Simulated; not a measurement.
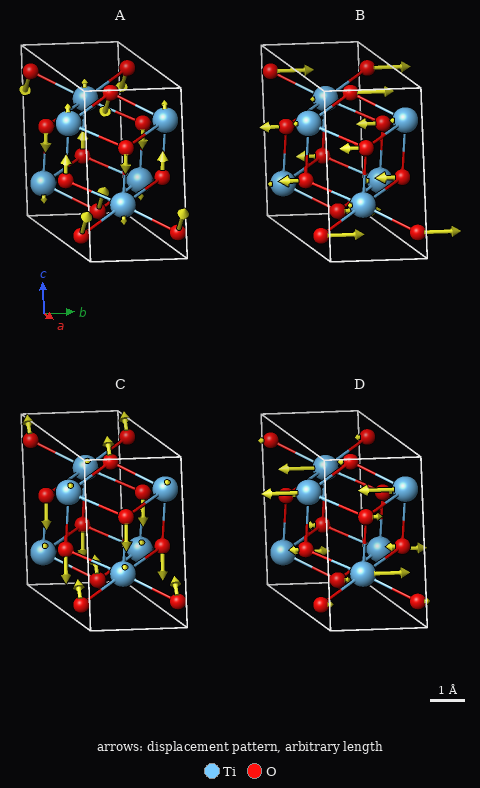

Four optical modes of solid TiO₂ (a generated structure) at the zone centre, in no order. Displacements are drawn as yellow arrows; their common scale and sign are arbitrary. A ball-and-stick model of the conventional cell (2 times the calculation's cell), seen slightly off an axis. Lengths and directions refer to the drawn axes.

These are results of DFT PBE+D3(BJ), scalar-relativistic, plane waves, PAW, not measurements. Settings: plane-wave cutoff 420 eV; k-point mesh 8 × 8 × 6; occupations fixed; no spin polarisation.

Frequencies are those without the non-analytic (LO–TO) term.

> Order them from the lowest to the highest frequency (imaginary ones first).

D (150 cm⁻¹), B (419 cm⁻¹), A (481 cm⁻¹), C (672 cm⁻¹). D, B_g: All motion is along b; atoms of one kind move against one another, with no net shift of any sublattice; the kinetic energy is shared as Ti 96 %, O 4 %. B, A_u: All motion is along b; it stretches the O–Ti bonds (1.91 Å); the kinetic energy is shared as O 95 %, Ti 5 %. A, A_g: Atoms of one kind move against one another, with no net shift of any sublattice; the kinetic energy is shared as O 86 %, Ti 14 %. C, B_u: It stretches the shortest O–Ti bonds (1.86 Å); the kinetic energy is shared as O 95 %, Ti 5 %.

Run time: the PBE+D3(BJ) phonon run behind this took 11 min of wall time on one thread of Arm Neoverse V2, with a peak memory of 1.8 GiB. The command was `dft run input.yaml --threads 1 --pin off --max-ram 2560MiB --backend cpu --events-out ev --progress --plain --runs-dir out`. The host was shared, so the time is rough. The program was a development build.
